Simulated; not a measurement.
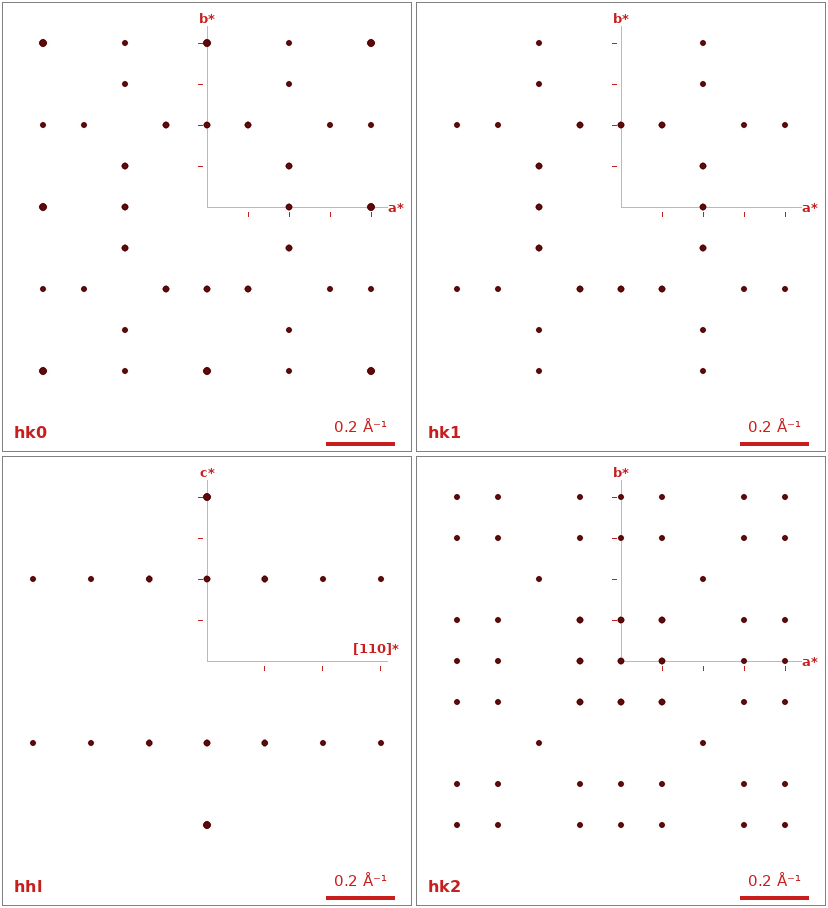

Four undistorted layers of reciprocal space, calculated for a single crystal (X-rays, kinematic |F|², B = 0.5 Å²). Tick marks count the reciprocal lattice steps of the conventional cell along each axis.

### What cell do the layers give?

a* = 0.121, b* = 0.121, c* = 0.121 Å⁻¹; the cell is cubic with a = 8.25 Å.

### Which reflection conditions do the layers show?

Reflections are present only under these conditions. hkl: no condition; hk0: no condition; hhl: l = 2n; h00: h = 2n. The lattice is primitive (P). Further gaps, such as 0 4 1, 4 0 1, 1 4 0, come from atoms on special positions, not from the group's general conditions. A few very weak reflections are below the display threshold.

### Which space groups fit?

The intensities have Laue symmetry m-3m (the hk0 layer shows 4mm, hk1 shows 4mm). With these conditions the candidates are P-43n (No. 218), Pm-3n (No. 223). Diffraction geometry alone does not choose among them; the structure has Pm-3n. The compound is Ba. Structure: the input geometry of an electronic-structure calculation (not necessarily at equilibrium); the starting structure was generated, so it need not be a known form of this composition.

Time and hardware: the calculation behind this (8 atoms in its input) needed 3.9 s of wall time on 4 threads of Intel Xeon 6975P-C (Granite Rapids), with a peak memory of 1.2 GiB. Launch command: `dft run input.yaml --threads 4 --pin off --max-ram 8192MiB --backend cpu --events-out ev --progress --plain --runs-dir out`. The host was shared, and the program was a development build.
